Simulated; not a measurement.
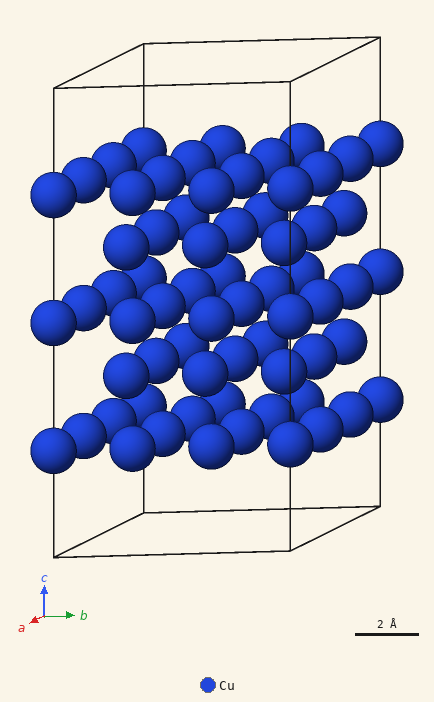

The input geometry (spheres-only view of the 3 × 3 repeat of the cell, with the vacuum cut short, seen slightly off an axis). An atom can appear more than once, as a periodic image.

Run report: Cu, geometry relaxation

System: Cu (slab, 5 atoms in the cell).
Method: DFT, PBE, all-electron LAPW, scalar-relativistic, no spin polarisation.

It belongs to a series of runs on one base structure; here: atoms relaxed, LAPW.

### Input
```yaml
crystal:
  lattice:
    - [2.5589948731, 0.0, 0.0]
    - [-1.2794974366, 2.2161545683, 0.0]
    - [0.0, 0.0, 24.4423]
  atoms:
    - { symbol: Cu, position: [0.0, 0.0, 0.3284312764] }
    - { symbol: Cu, position: [0.3333333333, 0.6666666667, 0.4138366519] }
    - { symbol: Cu, position: [0.0, 0.0, 0.4999999951] }
    - { symbol: Cu, position: [0.3333333333, 0.6666666667, 0.5861633472] }
    - { symbol: Cu, position: [0.0, 0.0, 0.6715687292] }
kpoints:
  mp_grid: { grid: [15, 15, 1] }
scf:
  occupations: { method: fermi_dirac, width: 0.08 }
hamiltonian:
  xc: pbe
  pseudopotentials: { kind: all_electron, lapw: { basis_error: 0.001 } }
output:
  forces: true
  stress: true
  eigenvalues: true
relax:
  f_tol: 0.01
  max_steps: 12
efield:
  axis: 3
  amplitude: 0
  dipole_correction: true
```

Hardware: 2 threads of AMD EPYC (Zen 5), 32 GiB of memory available, shared host.

Run as:
```bash
dft run input.yaml --threads 2 --pin off --max-ram 4096MiB --backend cpu --events-out ev --progress --plain --runs-dir out
```

### What the program printed
```
The last accepted step is kept in [file] (removed where the run ends without a failure and the disk answers)
LAPW: plane waves up to 9.107 Å⁻¹, error target 1.0e-3 eV per atom; small_component_spin mean_spin; Cu in spheres of 1.240 Å, 19 of its electrons in bands, Dirac shells [] (how accurate: hamiltonian.pseudopotentials.lapw.basis_error, Limitations)
Engine: dft, x86_64-unknown-linux-gnu
Pseudopotentials: kind: all_electron
Pseudopotential: Cu, LAPW, valence charge 19, lapw/all_electron/scalar/gaussian/Cu, Koelling and Harmon's equation, gaussian nucleus
Functional definition: PBE
  parameter kappa = 0.804
  parameter beta = 0.06672455060314922
  exchange = pbe_x(kappa = kappa, mu = beta*pi^2/3)
  correlation = pbe_c(beta = beta)
Crystal: 5 atoms, lattice volume = 138.615 Å³
Basis set: ecut = 315.98518773330875 eV, 1799 PW (Γ), exchange–correlation at level 2
Bands: 57, of which v1, the nominal top of the filled ones, is band 48 counted from 1 (47 counted from 0)
Symmetry: 6 space group operations
k-points: 27 of 225 (time reversal used)
Non-local potential: Cu, projectors of the file, none
Initial density: superposition of atomic densities (neutral atoms: chi_scale 0, normalization atom)
Initial wavefunctions: plane waves of lowest kinetic energy (no species holds an atomic orbital)
Functional: x = pbe(κ = 0.804, μ = 0.2195149727645171), c = pbe(β = 0.06672455060314922)
iter 1 solved again at ethr=1.12e-3 eV; its pass at ethr=1.00e-1 eV (dr2=1.07e0 eV) is discarded
SCF iter   1: F=—  HF=-225174.560197 eV  |F-HF|=—  |Δ(HF+E_count)|=         —  Δρ=3.55e-2  dr2=1.07e0  ethr=1.12e-3  p=-0.000 e·Å  D=-7.49e-14 V/Å  ΔV_dip=0.00 eV  dr2_dipole=8.92e-12  V_vac-E_F(+/−)=4.42/4.42 eV  ⟨swp⟩=2.2  Hψ=10213  notcnv=0
efield: sawtooth ramp at fractional position 0.9500 (placed from the atoms, in the widest stretch of the axis that holds none; the zero of the levels goes with the place), width 0.1000; the density the first Hamiltonian is built on has a dipole p = -0.000 e·Å; the dipole correction subtracts the counter field D = -1.35e-12 V/Å, which shifts the + side's vacuum level by +0.00 eV against the − side's; the planar-averaged density in the ramp window peaks in size at 2.7e-6 e/Å³
preconditioner: auto → LDOS  [metal: Δε(μ)=0.011 eV  Ē_g=7.677 eV  σ=0.080 eV  W_gap=0.03  n_scr=18 (ndim 8)  ℏωp=23.4 eV  f_vac=0.537  D(μ)=2.54/eV (n_scr^D=14)  β→1.0]
SCF iter   2: F=—  HF=-225188.645911 eV  |F-HF|=—  |Δ(HF+E_count)|=    1.41e1  Δρ=2.16e-2  dr2=3.08e0  ethr=1.12e-3  p=-0.000 e·Å  D=-7.11e-6 V/Å  ΔV_dip=0.00 eV  dr2_dipole=7.48e-10  V_vac-E_F(+/−)=3.90/3.90 eV  ⟨swp⟩=3.2  Hψ=5599  notcnv=0  recentre
SCF iter   3: F=—  HF=-225170.643727 eV  |F-HF|=—  |Δ(HF+E_count)|=    1.80e1  Δρ=8.67e-3  dr2=1.29e-1  ethr=1.12e-3  p=-0.000 e·Å  D=-1.21e-6 V/Å  ΔV_dip=0.00 eV  dr2_dipole=2.21e-12  V_vac-E_F(+/−)=5.06/5.06 eV  ⟨swp⟩=3.1  Hψ=5585  notcnv=0
SCF iter   4: F=—  HF=-225170.616298 eV  |F-HF|=—  |Δ(HF+E_count)|=         —  Δρ=5.01e-3  dr2=6.76e-2  ethr=1.36e-4  p=-0.000 e·Å  D=-3.64e-6 V/Å  ΔV_dip=0.00 eV  dr2_dipole=7.14e-14  V_vac-E_F(+/−)=4.85/4.85 eV  ⟨swp⟩=3.0  Hψ=4789  notcnv=0
the basis was enlarged: its passes take 168.2 KiB over the memory plan, 2 of 2 planned eigensolver slots
iter 5 solved again at ethr=4.14e-6 eV; its pass at ethr=7.12e-5 eV (dr2=3.93e-3 eV) is discarded
SCF iter   5: F=—  HF=-225170.528544 eV  |F-HF|=—  |Δ(HF+E_count)|=   8.78e-2  Δρ=1.94e-3  dr2=3.95e-3  ethr=4.14e-6  p=-0.000 e·Å  D=-1.58e-6 V/Å  ΔV_dip=0.00 eV  dr2_dipole=4.69e-12  V_vac-E_F(+/−)=4.90/4.90 eV  ⟨swp⟩=2.0  Hψ=7563  notcnv=0
SCF iter   6: F=—  HF=-225170.529078 eV  |F-HF|=—  |Δ(HF+E_count)|=   5.34e-4  Δρ=4.55e-4  dr2=4.70e-4  ethr=4.14e-6  p=-0.000 e·Å  D=-5.45e-7 V/Å  ΔV_dip=0.00 eV  dr2_dipole=4.31e-12  V_vac-E_F(+/−)=4.85/4.85 eV  ⟨swp⟩=2.0  Hψ=4385  notcnv=0
SCF iter   7: F=—  HF=-225170.528650 eV  |F-HF|=—  |Δ(HF+E_count)|=   4.29e-4  Δρ=1.24e-4  dr2=5.81e-5  ethr=4.95e-7  p=-0.000 e·Å  D=-3.40e-7 V/Å  ΔV_dip=0.00 eV  dr2_dipole=2.57e-13  V_vac-E_F(+/−)=4.84/4.84 eV  ⟨swp⟩=3.0  Hψ=4526  notcnv=0
SCF iter   8: F=—  HF=-225170.528655 eV  |F-HF|=—  |Δ(HF+E_count)|=   5.30e-6  Δρ=6.24e-5  dr2=1.26e-5  ethr=6.12e-8  p=-0.000 e·Å  D=-2.39e-7 V/Å  ΔV_dip=0.00 eV  dr2_dipole=1.38e-13  V_vac-E_F(+/−)=4.83/4.83 eV  ⟨swp⟩=2.6  Hψ=4432  notcnv=0
iter 9 did not close the SCF: its close was put off until two iterations running show no level that it waits for move by more than its bar (scf_convergence_deferred on its scf_iter line)
SCF iter   9: F=-225170.528659 eV  HF=-225170.528659 eV  |F-HF|=6.09e-7  |Δ(HF+E_count)|=   4.57e-6  Δρ=1.49e-5  dr2=1.03e-6  ethr=1.33e-8  p=-0.000 e·Å  D=-7.78e-8 V/Å  ΔV_dip=0.00 eV  dr2_dipole=2.90e-13  V_vac-E_F(+/−)=4.82/4.82 eV  ⟨swp⟩=3.0  Hψ=4595  notcnv=0
SCF iter  10: F=-225170.528659 eV  HF=-225170.528660 eV  |F-HF|=2.58e-7  |Δ(HF+E_count)|=   2.58e-7  Δρ=5.08e-6  dr2=1.55e-7  ethr=1.08e-9  p=-0.000 e·Å  D=-1.74e-8 V/Å  ΔV_dip=0.00 eV  dr2_dipole=1.44e-14  V_vac-E_F(+/−)=4.82/4.82 eV  ⟨swp⟩=3.0  Hψ=4629  notcnv=0
SCF 1 converged in 10 iterations: F = -225170.528659 eV  dr2 = 1.55e-7
relax step   1: F+E_penalty+E_count = -225170.52865939 eV  Δ(F+E_penalty+E_count) = +0.000e0 eV  max|allowed force component| = 2.389e-3 eV/Å  Δτ_max = 0.0000 Å  (10 SCF iters, dr2 threshold 2.50e-6 eV, accepted)
Initial density: handed on by an earlier stage of this run
Initial wavefunctions: those handed on with the density
iter 1 solved again at ethr=1.64e-10 eV; its pass at ethr=1.00e-1 eV (dr2=1.55e-7 eV) is discarded
SCF iter   1: F=—  HF=-225170.528660 eV  |F-HF|=—  |Δ(HF+E_count)|=         —  Δρ=5.04e-6  dr2=1.56e-7  ethr=1.64e-10  p=-0.000 e·Å  D=-1.74e-8 V/Å  ΔV_dip=0.00 eV  dr2_dipole=1.35e-14  V_vac-E_F(+/−)=4.82/4.82 eV  ⟨swp⟩=2.0  Hψ=6245  notcnv=0
efield: sawtooth ramp at fractional position 0.9500 (handed on by an earlier solve), width 0.1000; the density the first Hamiltonian is built on has a dipole p = -0.000 e·Å; the dipole correction subtracts the counter field D = -1.74e-8 V/Å, which shifts the + side's vacuum level by +0.00 eV against the − side's; the planar-averaged density in the ramp window peaks in size at 5.8e-7 e/Å³
preconditioner: auto → LDOS  [metal: Δε(μ)=0.067 eV  Ē_g=8.516 eV  σ=0.080 eV  W_gap=0.20  n_scr=18 (ndim 8)  ℏωp=23.4 eV  f_vac=0.536  D(μ)=1.13/eV (n_scr^D=8)  β→1.0]
SCF iter   2: F=—  HF=-225170.528660 eV  |F-HF|=—  |Δ(HF+E_count)|=   4.26e-7  Δρ=7.02e-6  dr2=9.41e-8  ethr=1.64e-10  p=-0.000 e·Å  D=-3.10e-8 V/Å  ΔV_dip=0.00 eV  dr2_dipole=1.51e-14  V_vac-E_F(+/−)=4.82/4.82 eV  ⟨swp⟩=3.0  Hψ=5070  notcnv=0
SCF iter   3: F=-225170.528660 eV  HF=-225170.528660 eV  |F-HF|=6.43e-8  |Δ(HF+E_count)|=   3.44e-7  Δρ=1.48e-6  dr2=1.78e-8  ethr=9.91e-11  p=-0.000 e·Å  D=-3.79e-9 V/Å  ΔV_dip=0.00 eV  dr2_dipole=2.12e-14  V_vac-E_F(+/−)=4.82/4.82 eV  ⟨swp⟩=3.0  Hψ=4913  notcnv=0
SCF 2 converged in 3 iterations: F = -225170.528660 eV  dr2 = 1.78e-8
relax step   2: F+E_penalty+E_count = -225170.52865959 eV  Δ(F+E_penalty+E_count) = -2.038e-7 eV  max|allowed force component| = 1.829e-3 eV/Å  Δτ_max = 0.0000 Å  (3 SCF iters, accepted)
```

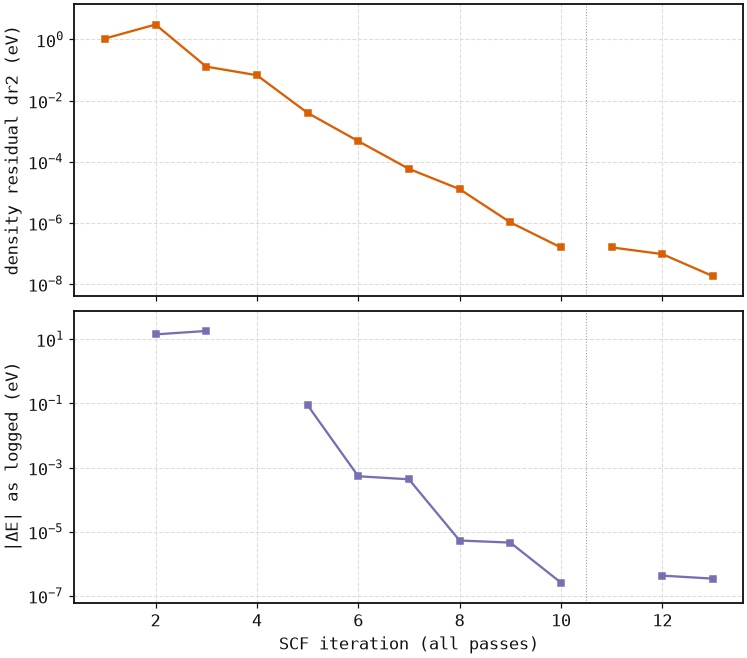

Convergence of the self-consistent field: density residual dr2 and size of the energy change against the SCF iteration. The dotted lines part the SCF passes of the relaxation: geometry steps, rejected trials and re-solves on a re-selected basis. The passes take 10 and 3 iterations.

```
SCF converged after 3 iterations
Free energy (F): -225170.528660 eV
Harris-Foulkes:  -225170.528660 eV  (|F-HF|=6.43e-8)
Internal energy: -225170.503748 eV  (E = F + TS)
E sigma→0 (E₀):  -225170.516204 eV
Entropy (-TS):   -0.024912 eV (-4.982 meV/atom)
Fermi energy:    4.364423 eV
Dipole field:    D = -0.000000 V/Å  (p = -0.000000 e·Å, saw-weighted, corrected)
Work function:   Φ+ = 4.8178 eV   Φ− = 4.8178 eV
Levels:          The Fermi level and band energies are counted from a zero that moves with the ramp; work functions are not
--- Per-component energies (eV) ---
  E_band       = -2961.828776
  E_kinetic    = 229038.250132
  E_xc         = -9201.602983
  E_efield     = 0.000000  (sawtooth field / dipole correction)
  E_electrostatic = -445007.150898  (all electrons and nuclei)
  E_smearing   = -0.024912  (= −TS)
  E_closure    = 0.000000  (closes the sum)
  E_atoms      = -225152.662284  (free atoms, spherical and without spin; not in F)
  Σ components = -225170.528660   (vs F -225170.528660, Δ=0.00e0)
  Basis errors (estimates in eV, not in F): energy 3.2e-4 per atom: plane waves 2.7e-4 (1.5e-4 summed), levels above the bands 3.9e-50, relativity 5.4e-8, radial functions 4.5e-5, core shells 3.8e-10; eigenvalues (radial functions only) 3.6e-7; not estimated: angular momenta, meshes, grids; target (lapw.basis_error) 1.0e-3; muffin-tin radii Cu 1.240 Å
--- Forces (eV/Å), atoms counted from 1 ---
  atom   1  Cu    -0.00000000     0.00000000    -0.00018738
  atom   2  Cu    -0.00000000    -0.00000000     0.00182839
  atom   3  Cu    -0.00000000     0.00000000     0.00000059
  atom   4  Cu     0.00000000    -0.00000000    -0.00182917
  atom   5  Cu    -0.00000000     0.00000000     0.00018714
  max |Σ_I F_I| component: 4.30e-7 eV/Å
--- Stress (GPa, compression-positive) ---
       -1.209190       0.000000       0.000000
       -0.000000      -1.209190      -0.000000
        0.000000      -0.000000      -0.005344
  P = ⅓ Tr σ = -0.8079 GPa (-8.079 kbar)
--- Band table (eV; the first three rows and the last of 27) ---
  k-point 0: bands = ["-108.2383", "-108.1809", "-108.1806", "-107.9017", "-107.9017", "-65.6175", "-65.5773", "-65.5773", "-65.5585", "-65.5373", "-65.5129", "-65.5129", "-65.5124", "-65.5124", "-65.2623", "-65.2623", "-65.2623", "-65.2623", "-65.2277", "-65.2277", "-4.7071", "-3.8240", "-2.5300", "-1.2386", "-0.7503", "1.2155", "1.2909", "1.3663", "1.3663", "1.4222", "1.4222", "1.4691", "1.5264", "1.5264", "1.7221", "1.7221", "1.7505", "1.7505", "1.8090", "2.0757", "2.0757", "2.3352", "2.3352", "2.5385", "2.5385", "2.7463", "2.7463", "2.7512", "2.7512", "3.3751", "4.0439", "8.5182", "8.9533", "9.4480", "10.6512", "10.9698", "13.0992"]
  k-point 1: bands = ["-108.2379", "-108.1805", "-108.1802", "-107.9013", "-107.9013", "-65.6166", "-65.5815", "-65.5783", "-65.5574", "-65.5377", "-65.5160", "-65.5160", "-65.5138", "-65.5133", "-65.2658", "-65.2658", "-65.2632", "-65.2632", "-65.2274", "-65.2273", "-4.5647", "-3.6856", "-2.3988", "-1.1198", "-0.6544", "1.1859", "1.2443", "1.2897", "1.3833", "1.4134", "1.4662", "1.4973", "1.5101", "1.5732", "1.6018", "1.7266", "1.7585", "1.7953", "1.7967", "2.0544", "2.0620", "2.3238", "2.3305", "2.5358", "2.5581", "2.5699", "2.6896", "2.7462", "2.7553", "3.6870", "4.4240", "8.6271", "9.0870", "9.5654", "10.7784", "11.0961", "13.2331"]
  k-point 2: bands = ["-108.2367", "-108.1794", "-108.1791", "-107.9002", "-107.9002", "-65.6140", "-65.5924", "-65.5808", "-65.5550", "-65.5393", "-65.5259", "-65.5245", "-65.5163", "-65.5157", "-65.2756", "-65.2756", "-65.2657", "-65.2657", "-65.2263", "-65.2263", "-4.1439", "-3.2794", "-2.0198", "-0.7851", "-0.3909", "1.0595", "1.0876", "1.1603", "1.3132", "1.4207", "1.4299", "1.5272", "1.5445", "1.5849", "1.6935", "1.7074", "1.7192", "1.8306", "1.9191", "1.9851", "2.0668", "2.1934", "2.3031", "2.3409", "2.5223", "2.5266", "2.7445", "2.7662", "3.0034", "4.2692", "5.2462", "8.9512", "9.4881", "9.9260", "11.1641", "11.4754", "13.6337"]
  k-point 26: bands = ["-108.2277", "-108.1706", "-108.1706", "-107.8914", "-107.8914", "-65.6380", "-65.6351", "-65.5990", "-65.5704", "-65.5697", "-65.5682", "-65.5568", "-65.5464", "-65.5422", "-65.3189", "-65.3189", "-65.3183", "-65.3183", "-65.2185", "-65.2185", "0.3311", "0.4124", "0.4208", "0.5038", "0.5370", "0.6342", "0.6725", "0.7750", "0.7917", "1.1805", "1.2287", "1.2868", "1.6280", "1.6429", "1.6960", "1.6985", "1.8432", "1.9790", "2.3152", "2.5587", "2.5732", "2.6519", "2.6714", "2.6999", "2.7175", "7.6875", "7.8590", "7.8928", "8.1836", "8.6053", "8.7252", "8.9291", "9.9047", "11.1626", "11.5183", "11.8193", "12.2091"]
--- Relaxed structure (2 steps of the walk, 2 accepted, 0 SCFs on fresh bases) ---
  F+E_penalty+E_count = -225170.52865959 eV   max|allowed force component| = 1.829e-3 eV/Å
  atoms:
    - { symbol: Cu, position: [0.0, -2.0724163127327152e-17, 0.3284312764000001] }
    - { symbol: Cu, position: [0.33333333333333337, 0.6666666666666667, 0.41383665190000013] }
    - { symbol: Cu, position: [0.0, -2.0724163127327152e-17, 0.4999999951000001] }
    - { symbol: Cu, position: [0.33333333333333337, 0.6666666666666667, 0.5861633472000001] }
    - { symbol: Cu, position: [0.0, -2.0724163127327152e-17, 0.6715687292000001] }
```

### Trajectory as extended XYZ (Å, eV, eV/Å), 2 frames, from step=1 to step=2
```
5
Lattice="2.5590 0.0000 0.0000 -1.2795 2.2162 0.0000 0.0000 0.0000 24.4423" Properties=species:S:1:pos:R:3:forces:R:3 step=1 energy=-225170.52866
Cu    0.0000    0.0000    8.0276    0.0000   0.0000   0.0001
Cu    0.0000    1.4774   10.1151    0.0000   0.0000   0.0024
Cu    0.0000    0.0000   12.2211    0.0000   0.0000   0.0000
Cu    0.0000    1.4774   14.3272    0.0000   0.0000  -0.0024
Cu    0.0000    0.0000   16.4147    0.0000   0.0000  -0.0001
5
Lattice="2.5590 0.0000 0.0000 -1.2795 2.2162 0.0000 0.0000 0.0000 24.4423" Properties=species:S:1:pos:R:3:forces:R:3 step=2 energy=-225170.52866
Cu    0.0000    0.0000    8.0276    0.0000   0.0000  -0.0002
Cu    0.0000    1.4774   10.1151    0.0000   0.0000   0.0018
Cu    0.0000    0.0000   12.2211    0.0000   0.0000   0.0000
Cu    0.0000    1.4774   14.3272    0.0000   0.0000  -0.0018
Cu    0.0000    0.0000   16.4147    0.0000   0.0000   0.0002
```

### Key numbers

- outcome: converged
- electrons in bands (core shells apart): 95
- free energy: −225170.5287 eV
- Fermi energy: 4.364 eV
- final volume: 138.62 Å³
- largest force (length of the vector) at the end: 0.002 eV/Å
- wall time: 32 s (CPU time 64 s)
- peak memory: 0.8 GiB
